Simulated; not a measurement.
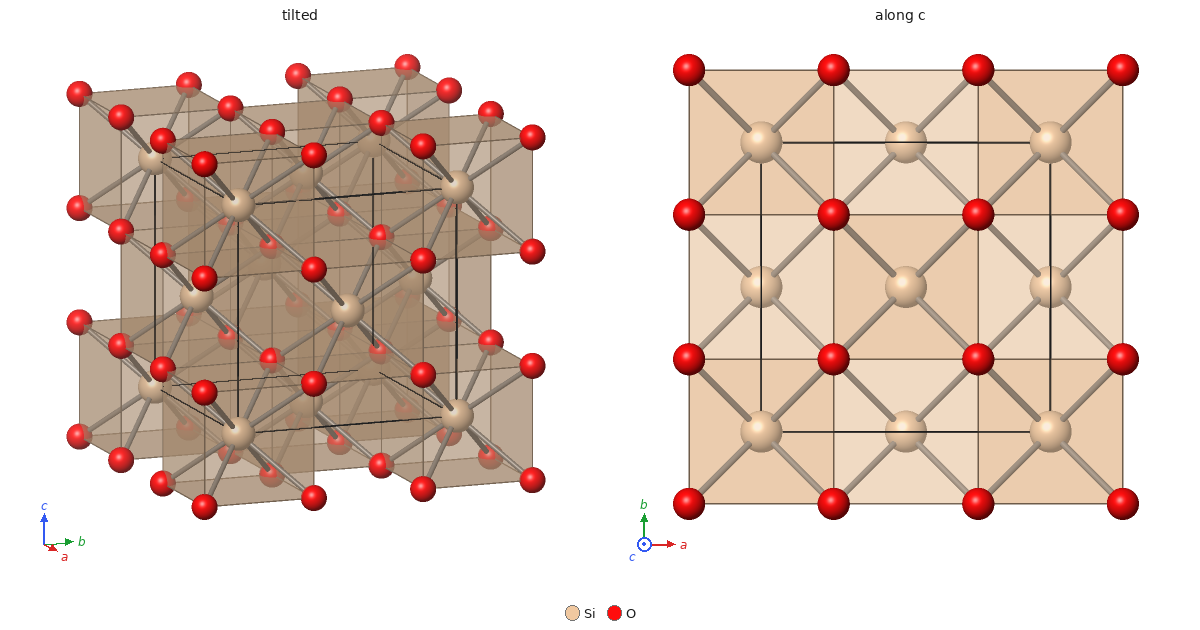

We look at a polyhedral model of the crystal slightly off an axis and along the c axis. Atoms at the boundary of the conventional unit cell (the box) are drawn once for each face, edge or corner they touch. A few atoms beyond the faces are included.

SiO$_{2}$, fluorite (CaF₂ type), space group Fm-3m (No. 225), a = 4.528 Å, b = 4.528 Å, c = 4.528 Å, α = 90.00°, β = 90.00°, γ = 90.00°. The structure comes from a structure type filled with these elements by a generator (whether the compound takes this form wasn't checked). Earlier steps of the study may have refined or changed the cell and positions. It went into a calculation with the program.

This one geometry was computed with an electronic-structure code (DFT, plane waves, PAW) at three levels of theory: r2SCAN, PBE and HSE06. It was relaxed beforehand with r2SCAN.

Q: Which level gives the highest pressure at this volume, and what does that say about its equilibrium volume?

A: Highest: PBE (10.0 GPa), which points to the largest equilibrium volume. Lowest, with the smallest volume: HSE06 (-4.2 GPa). Levels within 0.5 GPa of each other can't be told apart.

Q: How does the band gap change with the level of theory?

A: PBE: a gap of 2.09 eV, direct; r2SCAN: a gap of 2.71 eV, direct; HSE06: a gap of 3.59 eV, direct.

Q: Collect the results in a table.

A:
| level | cutoff (eV) | k-mesh of the run's cell | gap (eV) | pressure (GPa) |
| --- | --- | --- | --- | --- |
| r2SCAN | 500 | 10×10×10 | 2.71 | 0.0 |
| PBE | 420 | 10×10×10 | 2.09 | 10.0 |
| HSE06 | 420 | 6×6×6 | 3.59 | -4.2 |

Gaps are taken on the k-mesh, the band path or extra points of each run.

Wall times with 3 atoms in the input: PBE single point, 0.74 s; r2SCAN single point, 1.5 s; HSE06 single point, 20 s. They ran on 2 threads of Arm Neoverse V1. Launch command: `dft run input.yaml --threads 2 --pin off --max-ram 2211MiB --backend cpu --events-out ev --progress --plain --runs-dir out`. The times give a sense of scale, and aren't a controlled comparison. The hosts were shared, and the program was a development build.
